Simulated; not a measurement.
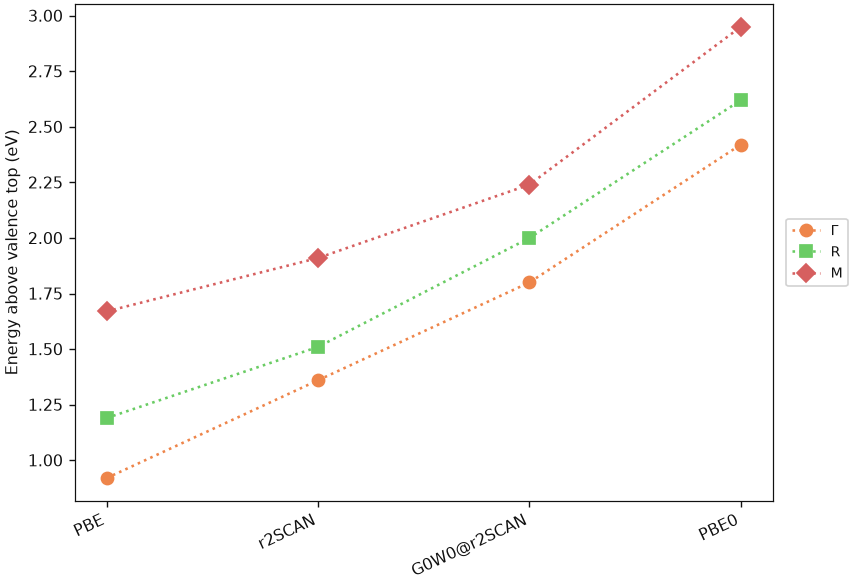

Lowest conduction level at each named k point, counted from the valence-band top at Γ, by several methods on one cell of InGaP₂ (ordered alloy on zincblende lattice), space group P-4m2, 4 atoms in the cell, relaxed with r2SCAN; a = 4.004 Å, c = 5.713 Å (tetragonal axes). All runs are without spin-orbit coupling and carry no moments.

```csv
method,program,Γ (eV),R (eV),M (eV)
PBE,unnamed code,0.92,1.19,1.67
r2SCAN,unnamed code,1.36,1.51,1.91
G0W0@r2SCAN,unnamed code,1.80,2.00,2.24
PBE0,unnamed code,2.42,2.62,2.95
```

Estimate the G0W0@PBE values. It was run as: PBE, built-in PAW set, 4×4×4 k mesh, 420 eV cutoff, fixed occupations, G0W0 with empty bands 273, screening cutoff 120 eV and frequency treatment contour deformation.

It starts from PBE, whose row gives 0.92 eV at Γ. G0W0@PBE gives 1.57 eV at Γ, 1.78 eV at R and 2.01 eV at M, which is +0.65 eV from PBE at Γ.

Does G0W0@PBE shift these levels rigidly from PBE?

The shifts are +0.65 eV at Γ, +0.59 eV at R and +0.34 eV at M: a spread of 0.31 eV on a mean of 0.53 eV, so one shift doesn't describe them.

How do the methods rank at Γ?

From low to high: PBE 0.92, r2SCAN 1.36, G0W0@PBE 1.57, G0W0@r2SCAN 1.80, PBE0 2.42 eV.

Settings. PBE: built-in PAW set, 6×6×4 k mesh, 420 eV cutoff, Fermi-Dirac smearing of 0.02 eV. r2SCAN: built-in PAW set, 6×6×4 k mesh, 500 eV cutoff, fixed occupations. G0W0@r2SCAN: r2SCAN, built-in PAW set, 4×4×4 k mesh, 500 eV cutoff, fixed occupations, G0W0 with empty bands 502, screening cutoff 180 eV and frequency treatment contour deformation. PBE0: built-in PAW set, 4×4×4 k mesh, 420 eV cutoff, fixed occupations.

These are five of the 8 methods that were run on this cell. Spin-orbit coupling is left out, which matters for In. The cell was built by a generator and needn't be a form met in nature. r2SCAN, G0W0@r2SCAN and PBE0: the PAW data sets were made with another functional. LDA, GGA and most meta-GGA functionals understate gaps. G0W0@PBE and G0W0@r2SCAN: the filled d shell of Ga and In makes such GW gaps lie low. G0W0@PBE and G0W0@r2SCAN: the k mesh is thin for GW. G0W0@PBE: the GW screening of so narrow a gap isn't settled on this k mesh. PBE0: the k mesh is thin for exact exchange. The GW runs differ in bands or cutoffs. The GW values are at finite bands, cutoffs and mesh, short of the basis limit.

Run times: 5 timed runs behind this (inputs of 4 atoms) took 8 s to 3.9 min of wall time each (median 15 s), on 2 threads of AMD EPYC 7R13 (Zen 3) or Arm Neoverse V1, plus one NVIDIA H100 GPU for one of the runs. Of these: PBE band structure, 8 s on 2 threads; r2SCAN single point, 11 s on 2 threads; PBE0 single point, 85 s on 2 threads. Launch command of the longest: `dft run input.yaml --threads 2 --pin off --max-ram 2211MiB --backend cpu --events-out ev --progress --plain --runs-dir out`. The times give a sense of scale, and aren't a controlled comparison. The hosts were shared, so the times are rough. The program was a development build.
